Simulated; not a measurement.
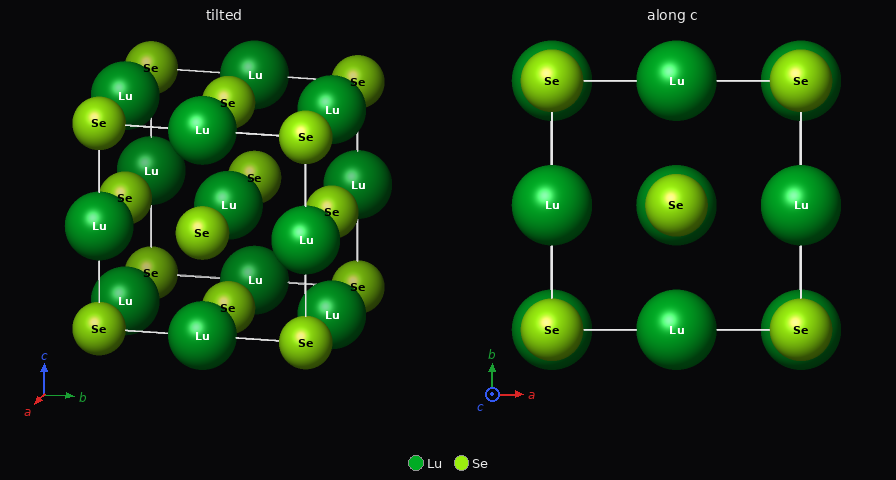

The figure gives a spheres-only picture of the atoms, viewed slightly off an axis and along the c axis. The lines enclose the conventional unit cell; boundary atoms appear with their images.

LuSe, rock salt (NaCl type), space group Fm-3m (No. 225), a = 5.638 Å, b = 5.638 Å, c = 5.638 Å, α = 90.00°, β = 90.00°, γ = 90.00°. Starting structure: a structure type known for this compound. Earlier steps of the study may have refined or changed the cell and positions. A calculation with the program used it as input.

This one geometry was computed with an electronic-structure code (DFT, plane waves, PAW) at five levels of theory: PBE with spin-orbit coupling, PBEsol, PBE, r2SCAN and LDA.

Which level gives the highest pressure at this volume, and what does that say about its equilibrium volume?

Highest: PBE with spin-orbit coupling (-0.2 GPa) and PBE (0.0 GPa), which points to the largest equilibrium volume. Lowest, with the smallest volume: LDA (-6.6 GPa). Levels within 0.5 GPa of each other can't be told apart.

How does the band gap change with the level of theory?

All levels give a metal.

Collect the results in a table.

| level | cutoff (eV) | k-mesh of the run's cell | gap (eV) | pressure (GPa) |
| --- | --- | --- | --- | --- |
| PBE with spin-orbit coupling | 420 | 10×10×10 | metal | -0.2 |
| PBEsol | 420 | 10×10×10 | metal | -3.9 |
| PBE | 420 | 10×10×10 | metal | 0.0 |
| r2SCAN | 500 | 10×10×10 | metal | -1.5 |
| LDA | 420 | 10×10×10 | metal | -6.6 |

Gaps are taken on the k-mesh, the band path or extra points of each run.

Wall time of the runs with 2 atoms in the input: r2SCAN single point, 3.7 s on 2 threads; LDA single point, 4.1 s on 2 threads; PBEsol single point, 5.1 s on 2 threads; PBE single point with spin-orbit coupling, 17 s on 4 threads; PBE single point, 22 s on 2 threads. They ran on various AMD EPYC and Arm Neoverse processors. This isn't a like-for-like benchmark. The hosts were shared, so the times are rough. The program was a development build.
